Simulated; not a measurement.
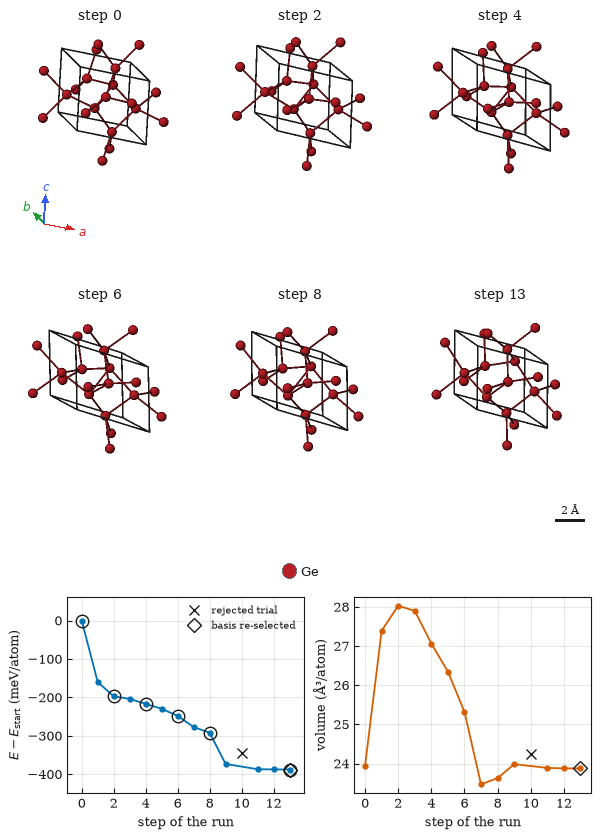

Frames of a relaxation of crystalline Ge (a generated structure, set up in R32) (coarse preliminary run), marked on the history of the run. The picture is a ball-and-stick view of the cell of the calculation, seen slightly off an axis.

The calculation used an electronic-structure code, DFT PBE, scalar-relativistic, plane waves, PAW. Settings: plane-wave cutoff 420 eV; k-point mesh 6 × 6 × 6; occupations gaussian; smearing width 0.1 eV; no spin polarisation; cell and atoms relaxed; force threshold 0.04 eV/Å; at most 70 steps.

Question: What happens along the run?

Answer: After 11 accepted moves (13 points after the start) the energy has fallen by 388 meV per atom. The largest force component goes from 1.5 to 0.023 eV/Å. Pressure: 12.08 GPa at the start and −0.07 GPa at the end. The line search rejected the trial step at point 10 of the run, counted from 0. The SCF was repeated once at an unchanged geometry on a basis and grid sized afresh for the cell, which shifted the energy by 0.3 meV per atom at most. The largest moves relative to the cell, 0.76 Å, are those of Ge atoms. The drawn cell changes as follows: a = b = c 5.033 → 5.157 Å (+2.5 %), α 100.8° → 105.2°, β 100.8° → 105.2°, γ 100.8° → 105.2°; the volume changes by −0.3 %. Some distances before and after: Ge–Ge 4.545 → 2.530 Å, Ge–Ge 2.351 → 3.629 Å, Ge–Ge 2.402 → 2.547 Å, Ge–Ge 2.412 → 2.519 Å. Near contacts open: Ge–Ge (2.35 → 3.63 Å). Among the angles between lasting bonds that change: Ge–Ge–Ge 149.5° → 119.7°, Ge–Ge–Ge 137.5° → 156.3°, Ge–Ge–Ge 120.0° → 110.9°. The space group stays R32 (No. 155). Energy changes below include the shifts from bases selected anew. From step 0 to 2: Ge atoms move most (0.26 Å), volume +17.1 %, energy −197 meV per atom. From step 2 to 4: Ge atoms move most (0.15 Å), volume −3.4 %, energy −19.7 meV per atom. From step 4 to 6: Ge atoms move most (0.15 Å), volume −6.4 %, energy −31.1 meV per atom. From step 6 to 8: Ge atoms move most (0.15 Å), volume −6.7 %, energy −44.1 meV per atom. From step 8 to 13: Ge atoms move most (0.24 Å), volume +1.0 %, energy −95.7 meV per atom.

| step | E − E(0), meV/atom | largest force component, eV/Å | pressure, GPa | volume, Å³/atom | note |
| --- | --- | --- | --- | --- | --- |
| 0 | 0.00 | 1.4927 | 12.08 | 23.946 |  |
| 1 | -159.96 | 0.2488 | 2.51 | 27.390 |  |
| 2 | -197.08 | 0.0155 | 0.16 | 28.031 |  |
| 3 | -203.87 | 0.2977 | -1.13 | 27.897 |  |
| 4 | -216.74 | 0.3395 | -1.15 | 27.064 |  |
| 5 | -229.66 | 0.4338 | -1.31 | 26.348 |  |
| 6 | -247.81 | 0.5680 | -1.47 | 25.320 |  |
| 7 | -277.13 | 0.2104 | 0.61 | 23.468 |  |
| 8 | -291.89 | 1.1312 | 1.84 | 23.630 |  |
| 9 | -373.05 | 0.7113 | 0.46 | 23.984 |  |
| 10 | -345.53 | 2.0816 | -0.09 | 24.241 | rejected |
| 11 | -386.85 | 0.1539 | -0.13 | 23.889 |  |
| 12 | -387.30 | 0.0228 | -0.10 | 23.876 |  |
| 13 | -387.55 | 0.0231 | -0.07 | 23.876 | same geometry, new basis |

The PBE cell relaxation behind this (5 atoms in its input) took 3.7 min on one thread of Arm Neoverse V2, with a peak memory of 0.4 GiB. Command: `dft run input.yaml --threads 1 --pin off --max-ram 2560MiB --backend cpu --events-out ev --progress --plain --runs-dir out`. The host was shared, and the program was a development build.
